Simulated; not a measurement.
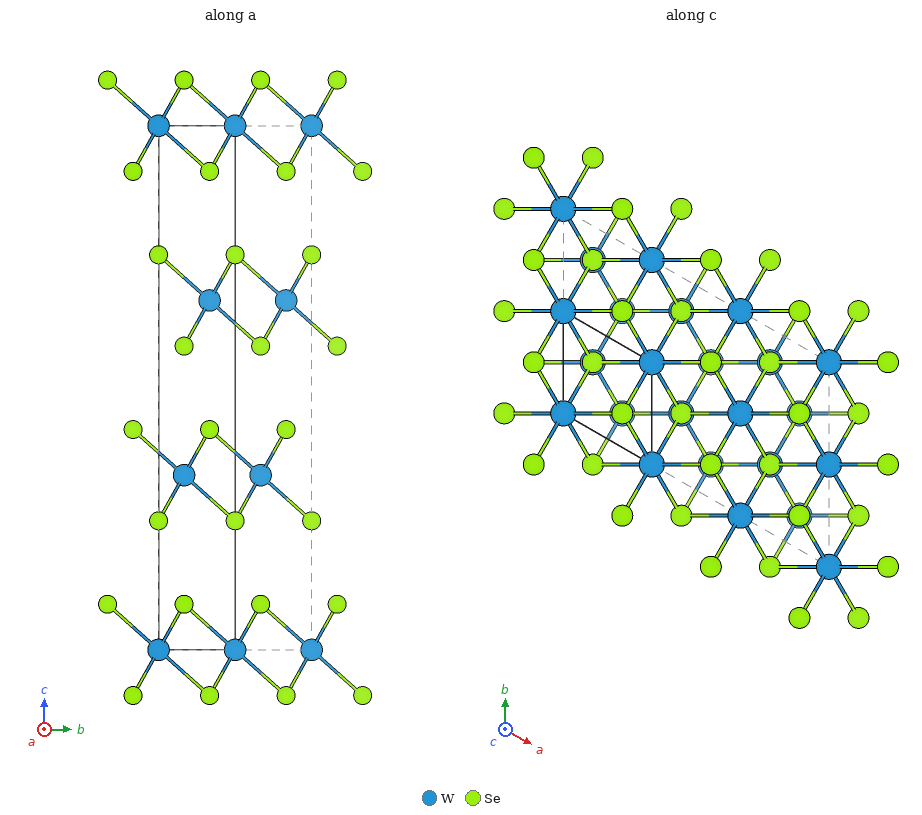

Ball-and-stick drawing of the structure, looking along the a axis and along the c axis. 3×2×1 cells are drawn; the solid outline is the conventional unit cell. A few atoms beyond the faces are included.

WSe$_{2}$, space group R-3m (No. 166), a = 3.29 Å, b = 3.29 Å, c = 19.49 Å, α = 90.00°, β = 90.00°, γ = 120.00°.

The calculation used DFT, HSE06, plane waves, PAW, with 420 eV cutoff, k-points about 0.56 Å⁻¹ apart, Fermi-Dirac smearing of 0.02 eV, no spin polarisation.

### Does it come out as a metal, or with a gap?

A semiconductor at this level, with a gap of 0.08 eV, indirect; the smallest direct gap is 0.15 eV.

### What is the pressure at this volume?

The computed pressure is -1.1 GPa (stretched: it would shrink). The stress isn't hydrostatic: its largest component is 2.1 GPa in size.

The model was built from a structure type filled with these elements by a generator (whether the compound takes this form wasn't checked). Earlier steps of the study may have refined or changed the cell and positions. It was run through an electronic-structure code as a DFT input.

The HSE06 single point behind this (3 atoms in its input) took 40 s on 4 threads (processor not recorded). Command: `dft run input.yaml --threads 4 --pin off --max-ram 3686MiB --backend cpu --events-out ev --progress --plain --runs-dir out`. The program was a development build.
